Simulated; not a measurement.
Single-point calculation of Rh (part 3 of 3)

The same run, continued: Rh (4 atoms in the cell); DFT, r2SCAN, plane waves (500 eV) with PAW, scalar-relativistic, spin-polarised; cutoff 500 eV, 15×15×4 k-mesh, Fermi–Dirac smearing of 0.05 eV, collinear spins. It belongs to a series of runs on one base structure; here: volume × 1.12.

Geometry of the input (Å; fractional positions):
```
2.7921  0.0000  0.0000
-1.3960  2.4180  0.0000
0.0000  0.0000  9.1186
Rh 0.0000  1.0000  0.0000
Rh 0.0000  1.0000  0.5000
Rh 0.3333  0.6667  0.2500
Rh 0.6667  0.3333  0.7500
```

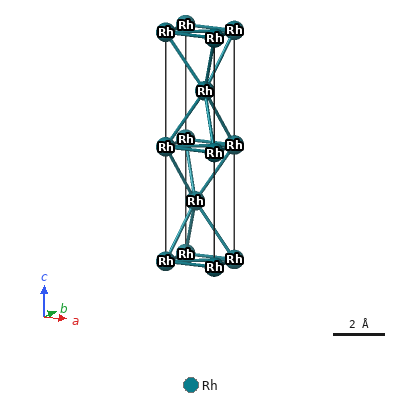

Fig. 1: The structure as given in the input (ball-and-stick view of the cell of the calculation, seen slightly off an axis).

Log, continued
```
SCF iter  44: F=-25660.477880 eV  HF=-25660.477880 eV  |F-HF|=1.64e-9  |Δ(HF+E_count)|=   5.84e-8  Δρ=6.68e-6 (↑6.68e-6 ↓4.48e-6)  dr2=1.06e-8  dr2_τ=1.51e-9  dr2_m=1.43e-8  M=-0.000 μB ∫|m|=0.000 μB  ethr=1.47e-10  ⟨swp⟩=7.5  Hψ=42751  notcnv=0
SCF iter  45: F=-25660.477880 eV  HF=-25660.477880 eV  |F-HF|=1.46e-11  |Δ(HF+E_count)|=   1.88e-8  Δρ=8.49e-7 (↑5.38e-7 ↓8.49e-7)  dr2=2.09e-10  dr2_τ=2.10e-11  dr2_m=2.13e-10  M=-0.000 μB ∫|m|=0.000 μB  ethr=1.56e-11  ⟨swp⟩=4.9  Hψ=38395  notcnv=0
SCF iter  46: F=-25660.477880 eV  HF=-25660.477880 eV  |F-HF|=3.64e-12  |Δ(HF+E_count)|=  2.66e-10  Δρ=8.93e-8 (↑8.93e-8 ↓5.07e-8)  dr2=5.17e-12  dr2_τ=3.02e-13  dr2_m=8.58e-13  M=-0.000 μB ∫|m|=0.000 μB  ethr=1.00e-12  ⟨swp⟩=4.0  Hψ=32416  notcnv=0
SCF iter  47: F=-25660.477880 eV  HF=-25660.477880 eV  |F-HF|=7.28e-12  |Δ(HF+E_count)|=  3.64e-12  Δρ=8.93e-8 (↑8.93e-8 ↓5.07e-8)  dr2=5.17e-12  dr2_τ=3.02e-13  dr2_m=8.58e-13  M=-0.000 μB ∫|m|=0.000 μB  ethr=1.00e-12  ⟨swp⟩=4.0  Hψ=31962  notcnv=0
WARN: the starting moments were not kept: the SCF closed with an absolute magnetisation of 6.5e-6 μB, where they sum to 4 μB in size (4 sites). That is at most 0.1 of that sum. Measured as dr2_m measures the in/out step, that magnetisation stands 7.8e-12 eV from none, at or under the dr2_threshold of 1.0e-7 eV: it is no larger than a step whose dr2_m would equal this threshold. The system may hold no moment; this SCF shows only that its start led to no more than that. To try another start: raise the starting moments (crystal.atoms[].spin, magnetization.per_species, magnetization.initial_magnetization, or on a non-collinear deck that types none of these the spinor_matrix: blocks that start its atoms; where the total moment is fixed, keep their sum and leave initial_magnetization as it is; typed ones take the place of any that the run laid by itself, positive ones on a crystal's lanthanoids without a Hubbard term where scf.initial_density.shell_occupations: [] is typed) or, if the notice of its spin-set hold's release reads "site moments contracting" or "site moments show no strong build", lengthen the hold (scf.mixing.spin_hold: { on: { confirm: 4 } }). Each may lead to a state that holds a moment. A second SCF, from the converged charge density, with the starting moments and any scf.initial_density.shell_occupations laid on it anew, would have followed, and was not run: the deck does not ask for one (magnetization.retry_lost_moments is false, the default). To let it run, set magnetization.retry_lost_moments: true and run the deck again, where that key's refused combinations let it; where memory then withholds it, that run's warning says so.
SCF 1 converged in 47 iterations: F = -25660.477880 eV  dr2 = 5.17e-12
  greatest PAW one-centre occupation: 1.000 electrons in one spin orbital (limit 2), on the Rh atom at site 1 (counted from 0), in its partial waves of l = 0
SCF converged after 47 iterations
Magnetization: -0.0000 μB (34.0000 up, 34.0000 down)
Absolute magnetization: 0.0000 μB (∫|ρ↑−ρ↓|, with the PAW one-centre terms)
Spin contamination: 0.0000 ħ² per cell (⟨S²⟩ above its minimum at these occupations)
Per-site moments (μB) at R_I (Å): [(-1.0176725095981665e-6, 1.1517082016890265), (-1.017672509505343e-6, 1.1517082016890265), (-1.953307779069897e-6, 1.1517082016890265), (-1.953307778821866e-6, 1.1517082016890265)]
Free energy (F): -25660.477880 eV
Harris-Foulkes:  -25660.477880 eV  (|F-HF|=7.28e-12)
Internal energy: -25660.428774 eV  (E = F + TS)
E sigma→0 (E₀):  -25660.453327 eV
Entropy (-TS):   -0.049106 eV (-12.276 meV/atom)
Fermi energy:    19.164860 eV
--- Per-component energies (eV) ---
  E_band       = -589.548716
  E_kinetic    = 2279.041172
  E_local      = -6808.125237  (includes V_loc(G=0)·N_el)
  E_nonlocal   = 1422.839827
  E_hartree    = 2389.321249
  E_xc         = -861.171224
  E_vxc        = -1247.507538  (∫ρ·V_xc dr)
  E_paw        = -14416.808024  (= ΣΔE_a)
  E_vpaw       = -1099.015237  (= ΣTr[D̂ρ^β])
  E_aug_tail   = 0.002538  (compensation charges beyond the density's cutoff)
  E_vtau       = 84.573388  (kinetic-family band-sum trace: ∫τ·v_τ [+ j·A + Jᵃ·Aᵃ] dr)
  E_ewald      = -9664.049238
  E_core_change = -1.479838  (= ΣΔE_core)
  E_smearing   = -0.049106  (= −TS)
  E_closure    = 0.000000  (closes the sum)
  Σ components = -25660.477880   (vs F -25660.477880, Δ=0.00e0)
--- Stress (GPa, compression-positive) ---
      -23.675193       0.000000       0.000000
        0.000000     -23.675193       0.000000
        0.000000       0.000000     -23.737358
  P = ⅓ Tr σ = -23.6959 GPa (-236.959 kbar)
--- Band table (eV; the first three rows and the last of 162) ---
  k-point 0 ↑: bands = ["-61.6547", "-61.6266", "-61.6052", "-61.5769", "-28.9437", "-28.6917", "-28.6790", "-28.5000", "-28.5000", "-28.4736", "-28.4736", "-28.4483", "-28.4483", "-28.4217", "-28.4217", "-28.4203", "11.8304", "13.5661", "13.5807", "13.7406", "16.3865", "16.4126", "16.4126", "16.4211", "16.4655", "16.4655", "16.4861", "16.7875", "16.7875", "16.8943", "16.8943", "17.8770", "17.8770", "18.4053", "18.4053", "18.8362", "18.8362", "19.5140", "19.5140", "20.1981", "27.1040", "33.7472", "34.1584", "35.5127"]
  k-point 1 ↑: bands = ["-61.6520", "-61.6338", "-61.5980", "-61.5797", "-28.9243", "-28.7852", "-28.5846", "-28.4973", "-28.4973", "-28.4799", "-28.4799", "-28.4420", "-28.4420", "-28.4407", "-28.4244", "-28.4244", "11.9779", "13.0025", "13.7715", "13.8371", "16.2103", "16.4312", "16.4507", "16.4507", "16.5081", "16.5081", "16.7273", "16.7273", "16.8248", "16.8248", "17.1550", "17.9625", "17.9625", "18.3203", "18.3203", "18.9657", "18.9657", "19.4312", "19.4312", "19.6010", "27.8953", "31.9055", "35.0502", "35.6759"]
  k-point 2 ↑: bands = ["-61.6444", "-61.6444", "-61.5873", "-61.5873", "-28.8688", "-28.8688", "-28.4986", "-28.4986", "-28.4900", "-28.4900", "-28.4900", "-28.4900", "-28.4318", "-28.4318", "-28.4318", "-28.4318", "12.3978", "12.3978", "13.8375", "13.8375", "16.3008", "16.3008", "16.5385", "16.5385", "16.5385", "16.5385", "16.6942", "16.6942", "16.6942", "16.6942", "18.1452", "18.1452", "18.1452", "18.1452", "18.3589", "18.3589", "19.2167", "19.2167", "19.2167", "19.2167", "29.7218", "29.7218", "35.6367", "35.6367"]
  k-point 80 ↓: bands = ["-61.5706", "-61.5706", "-61.5492", "-61.5492", "-28.8241", "-28.8241", "-28.8109", "-28.8109", "-28.7278", "-28.7278", "-28.7267", "-28.7267", "-28.5600", "-28.5600", "-28.5579", "-28.5579", "14.6709", "14.6709", "15.1341", "15.1341", "15.4514", "15.4514", "15.6541", "15.6541", "16.3997", "16.3997", "16.4166", "16.4166", "17.6187", "17.6187", "18.2225", "18.2225", "19.2794", "19.2794", "19.5009", "19.5009", "25.8143", "25.8143", "25.9449", "25.9449", "26.5835", "26.5835", "29.8007", "29.8007"]
```

Key numbers

```csv
quantity,value
outcome,converged
space group (tolerance 0.01 Å),P6₃/mmc (194)
electrons treated,68
free energy,−25660.4779 eV
Fermi energy,19.165 eV
net moment of the cell,0.00 μB
integrated absolute moment,0.00 μB
pressure,−23.70 GPa
hardware,"2 threads of Arm Neoverse V2, 24 GiB of memory available, shared host"
wall time,5.4 min (CPU time 11 min)
peak memory,1.6 GiB
```

The program warns: starting moments were lost or changed. The cell is under a tension of 24 GPa at this level, so it is not at its volume of zero pressure.
